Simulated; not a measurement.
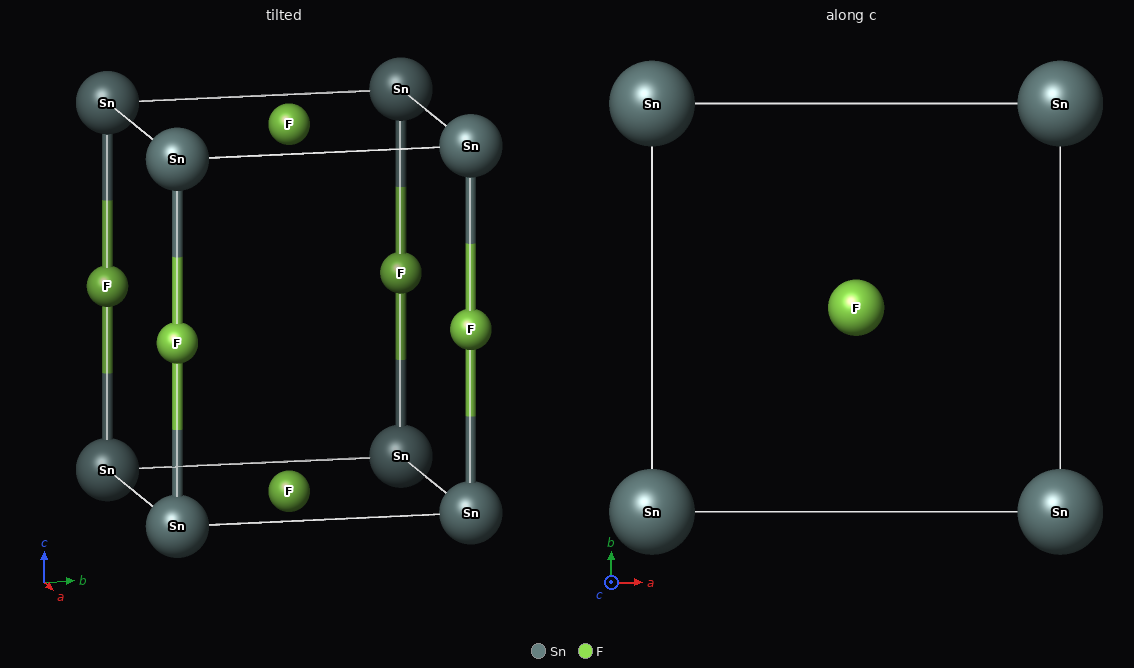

The figure gives a ball-and-stick picture of the atoms, viewed slightly off an axis and along the c axis. The conventional unit cell is outlined; an atom on or near a face, edge or corner is repeated at each equivalent position.

SnF₂, space group P4/mmm (No. 123), a = 3.639 Å, b = 3.639 Å, c = 4.512 Å, α = 90.00°, β = 90.00°, γ = 90.00°. Provenance: a structure type filled with these elements by a generator (whether the compound takes this form wasn't checked). Earlier steps of the study may have refined or changed the cell and positions. A calculation with the program used it as input.

This one geometry was computed with an electronic-structure code (DFT, plane waves, PAW) at three levels of theory: PBE, r2SCAN and PBEsol.

Question: Which level gives the highest pressure at this volume, and what does that say about its equilibrium volume?

Answer: Highest: PBE (0.0 GPa), which points to the largest equilibrium volume. Lowest, with the smallest volume: PBEsol (-2.7 GPa). Levels within 0.5 GPa of each other can't be told apart.

Question: How does the band gap change with the level of theory?

Answer: PBEsol: a gap of 0.48 eV, direct; PBE: a gap of 0.57 eV, direct; r2SCAN: a gap of 0.80 eV, direct.

Question: Collect the results in a table.

Answer:
| level | cutoff (eV) | k-mesh of the run's cell | gap (eV) | pressure (GPa) |
| --- | --- | --- | --- | --- |
| PBE | 420 | 10×10×8 | 0.57 | 0.0 |
| r2SCAN | 500 | 10×10×8 | 0.80 | -2.1 |
| PBEsol | 420 | 10×10×8 | 0.48 | -2.7 |

Gaps are taken on the k-mesh or band path of each run.

Wall time of the runs with 3 atoms in the input: PBE single point, 39 s; PBEsol single point, 40 s; r2SCAN single point, 69 s. They ran on one thread of Arm Neoverse V1. Launch command: `dft run input.yaml --threads 1 --pin off --max-ram 2048MiB --backend cpu --events-out ev --progress --plain --runs-dir out`. This isn't a like-for-like benchmark. The hosts were shared, so the times are rough. The program was a development build.
